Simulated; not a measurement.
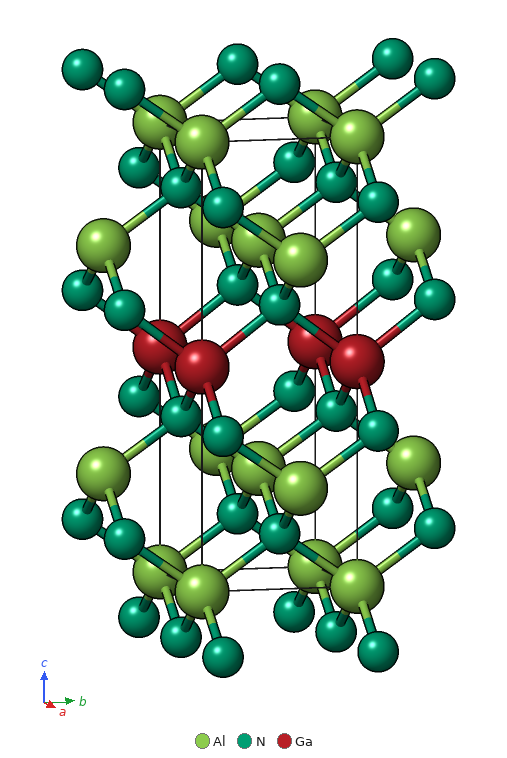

Crystal structure, ball-and-stick style, seen slightly off an axis. The wireframe shows the conventional unit cell. The first bonded neighbours in the surrounding cells are also shown.

Al$_{3}$GaN$_{4}$, space group P-4m2 (No. 115), a = 3.115 Å, b = 3.115 Å, c = 8.789 Å, α = 90.00°, β = 90.00°, γ = 90.00°. The structure was taken from a structure type filled with these elements by a generator (whether the compound takes this form wasn't checked). Earlier steps of the study, as a rule a relaxation of our own, may have changed the cell and positions, so they can lie some per cent off the listed ones. It was run through an electronic-structure code as a DFT input.

This one geometry was computed with an electronic-structure code (DFT, plane waves, PAW) at five levels of theory: PBE with spin-orbit coupling, r2SCAN, HSE06, PBE0 and PBE. It was relaxed beforehand with r2SCAN.

### Which level gives the highest pressure at this volume, and what does that say about its equilibrium volume?

Highest: PBE with spin-orbit coupling (5.0 GPa) and PBE (5.0 GPa), which points to the largest equilibrium volume. Lowest, with the smallest volume: HSE06 (-0.5 GPa) and PBE0 (-0.6 GPa). Levels within 0.5 GPa of each other can't be told apart.

### How does the band gap change with the level of theory?

PBE with spin-orbit coupling: a gap of 3.25 eV, indirect; PBE: a gap of 3.26 eV, indirect; r2SCAN: a gap of 3.82 eV, indirect; HSE06: a gap of 4.45 eV, indirect; PBE0: a gap of 5.18 eV, indirect.

### Collect the results in a table.

| level | cutoff (eV) | k-mesh of the run's cell | gap (eV) | pressure (GPa) |
| --- | --- | --- | --- | --- |
| PBE with spin-orbit coupling | 420 | 8×8×4 | 3.25 | 5.0 |
| r2SCAN | 500 | 8×8×4 | 3.82 | 0.0 |
| HSE06 | 420 | 6×6×2 | 4.45 | -0.5 |
| PBE0 | 420 | 6×6×2 | 5.18 | -0.6 |
| PBE | 420 | 8×8×4 | 3.26 | 5.0 |

Gaps are taken on the k-mesh, the band path or extra points of each run.

Cost: 5 timed runs behind this (inputs of 8 atoms) needed 5.5 to 56 s of wall time each (median 24 s), on 4 threads of Arm Neoverse V1. For example: PBE band structure, 5.5 s; r2SCAN single point, 7.8 s; PBE0 single point, 55 s; HSE06 single point, 56 s. Launch command: `dft run input.yaml --threads 4 --pin off --max-ram 6451MiB --backend cpu --events-out ev --progress --plain --runs-dir out`. This isn't a like-for-like benchmark. The hosts were shared with other jobs. The program was a development build.
